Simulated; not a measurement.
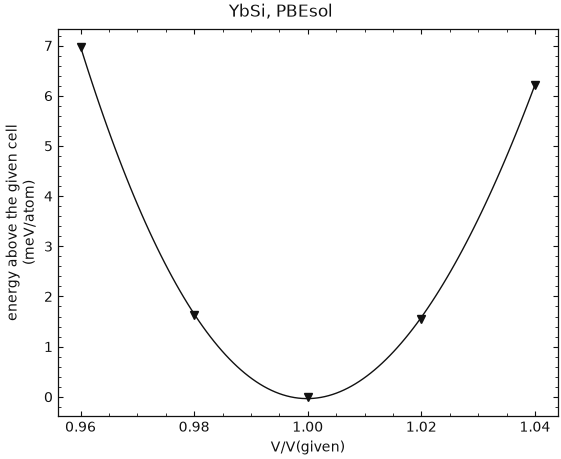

The plot gives the computed energy above the given cell against V/V(given) for YbSi, space group Pm-3m (No. 221) (cell built by us, not taken from a database).

The given structure:
```xyz
2
Lattice="3.4165 0.0000 0.0000 0.0000 3.4165 0.0000 0.0000 0.0000 3.4165" Properties=species:S:1:pos:R:3 pbc="T T T"
Yb    0.0000    0.0000    0.0000
Si    1.7082    1.7082    1.7082
```

How it was computed, with an electronic-structure code: plane-wave density functional theory, PAW datasets, Gaussian smearing 0.05 eV: equation of state, the given cell scaled in volume with shape and atoms relaxed at each volume (as far as symmetry leaves them free); third-order Birch-Murnaghan fit. Level: PBEsol, no spin polarisation.

- PAW set: soft_2
- wave cutoff: 420 eV
- k mesh: 8×8×8

V(given) is 19.94 Å³/atom.

From this curve and the settings, what does the calculation give for the pressure at the same points?

The pressure falls from 3.002 GPa at V/V(given) 0.96 to −2.402 GPa at 1.04, and changes sign near 1.00.

```csv
V/V(given),pressure (GPa)
0.96,3.002
0.98,1.386
1.00,0.005
1.02,-1.252
1.04,-2.402
```

Time and hardware: 5 of the runs behind this (PBEsol single point; inputs of 2 atoms) needed 1.2 to 3.8 s of wall time each (median 1.2 s), on 4 threads (processor not recorded). The program was a development build.
